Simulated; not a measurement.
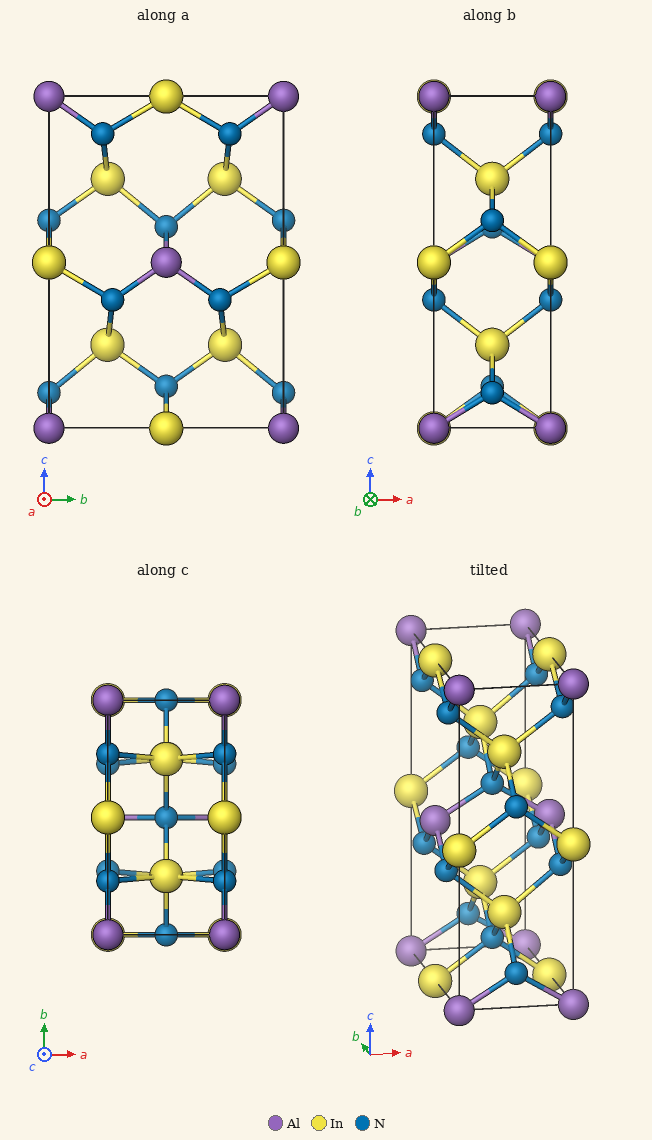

A ball-and-stick rendering, viewed along the a axis, along the b axis, along the c axis and slightly off an axis. The edges of the conventional unit cell are marked.

Lattice parameters: a = 3.412 Å, b = 6.858 Å, c = 9.705 Å, α = 90.00°, β = 90.00°, γ = 90.00°. Put a along x and b in the xy plane.

### Transcribe the picture into a POSCAR file, with free fractional coordinates to two decimals.

```
Al In N
1.0
     3.412    0.000    0.000
     0.000    6.858    0.000
     0.000    0.000    9.705
Al In N
2 6 8
Direct
  0.00 0.50 0.50
  0.00 0.00 0.00
  0.50 0.25 0.75
  0.50 0.75 0.75
  0.00 0.50 0.00
  0.50 0.75 0.25
  0.50 0.25 0.25
  0.00 0.00 0.50
  0.50 0.50 0.61
  0.00 0.23 0.89
  0.00 0.77 0.89
  0.50 0.50 0.13
  0.50 0.00 0.11
  0.00 0.73 0.39
  0.00 0.27 0.39
  0.50 0.00 0.63
```

It goes back to a structure type filled with these elements by a generator (whether the compound takes this form wasn't checked). Earlier steps of the study, as a rule a relaxation of our own, may have changed the cell and positions, so they can lie some per cent off the listed ones. It went into a calculation with the program.
